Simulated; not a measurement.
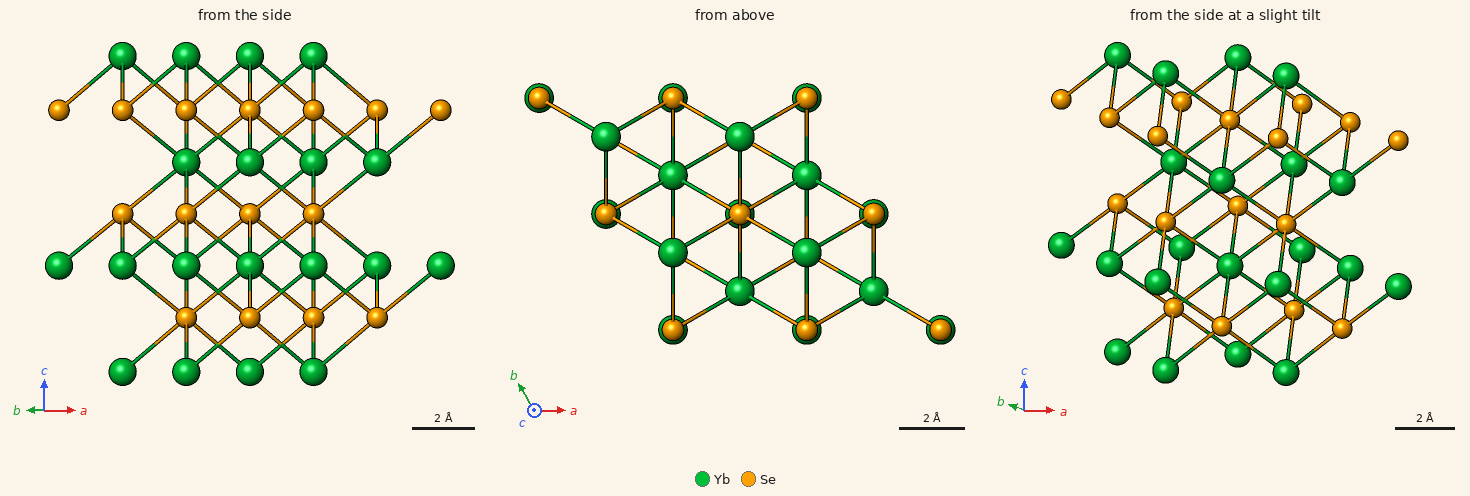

A ball-and-stick picture of a periodic slab, seen from the side, from above and from the side at a slight tilt. The surface normal points up in side views; the vacuum is left out. 2×2 cells are drawn in the plane, with atoms at the edges repeated.

The cell holds 4 Yb, 3 Se. The slab was cut from bulk YbSe (Fm-3m).

> Which elements lie outermost on each side?

The top face ends in Yb, the bottom face in Yb. The two faces are alike.

> How thick is it?

About 10 Å from the lowest to the highest atom.

> What layers make up the slab, from top to bottom?

Seven planes: Yb / Se / Yb / Se / Yb / Se / Yb.

> What is the orientation of the surface?

(1 1 1).

The cell started as a structure type filled with these elements by a generator (whether the compound takes this form wasn't checked); a slab was cut from it. The atoms were relaxed in a fixed cell with the program, DFT PBE, scalar-relativistic, plane waves, PAW.

The PBE relaxation behind this (7 atoms in its input) took 2.6 min of wall time on 2 threads of Arm Neoverse V1, with a peak memory of 0.84 GiB. The host was shared, so the time is rough. The program was a development build.
